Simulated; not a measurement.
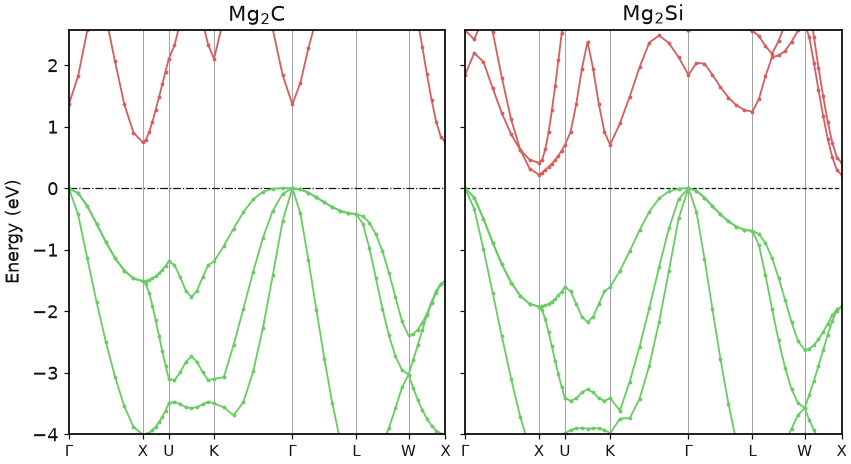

Band structures of two compounds with space group Fm-3m and 3 atoms in the cell that differ in one element, each in its own cell. Zero is the valence-band top, or the Fermi level for a metal. Computed with an electronic-structure code: DFT, PBE, PAW with the program's default frozen-core files, scalar-relativistic, no spin polarisation.

Question: What does putting Si in place of C do to the gap?

Answer: Gaps along the path: Mg2C 0.74 eV (indirect), at 13.6 Å³ per atom; Mg2Si 0.22 eV (indirect), at 21.5 Å³ per atom. Going from C to the heavier Si narrows the gap by 0.52 eV.

Run times: of two timed runs behind this (inputs of 3 atoms), the shorter needed 19 s of wall time and the longer 20 s, on one thread (processor not recorded). The program was a development build.
